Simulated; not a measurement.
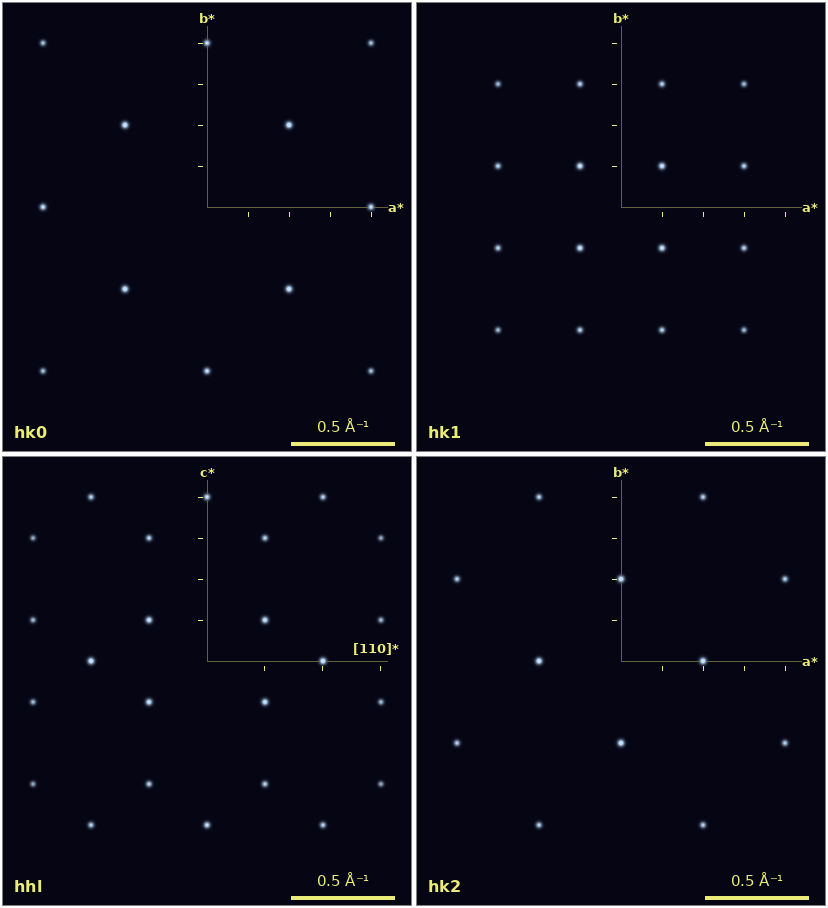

Simulated precession-type sections (X-rays; kinematic intensities, B = 0.5 Å²). The ticks mark integer indices of the conventional cell.

What cell do the layers give?

a* = 0.199, b* = 0.199, c* = 0.199 Å⁻¹; the cell is cubic with a = 5.01 Å.

Which reflection conditions do the layers show?

Reflections are present only under these conditions. hkl: h + k = 2n, h + l = 2n; hk0: h = 2n, h + k = 4n; hhl: h + l = 2n; h00: h = 4n. The lattice is face-centred (F). Further gaps, such as 2 2 2, 4 4 2, come from atoms on special positions, not from the group's general conditions.

Which space groups fit?

The intensities have Laue symmetry m-3m (the hk0 layer shows 4mm, hk1 shows 4mm). With these conditions only Fd-3m (No. 227) fits. The compound is Cr. Structure: coordinates from a relaxation with the program, DFT, PBEsol, plane waves (420 eV) with PAW, scalar-relativistic; the starting structure was generated, so it need not be a known form of this composition.

Timing: the PBEsol relaxation behind this (2 atoms in its input) needed 2.2 s (wall time) on 2 threads of AMD EPYC 9R45 (Zen 5). The host was shared, and the program was a development build.
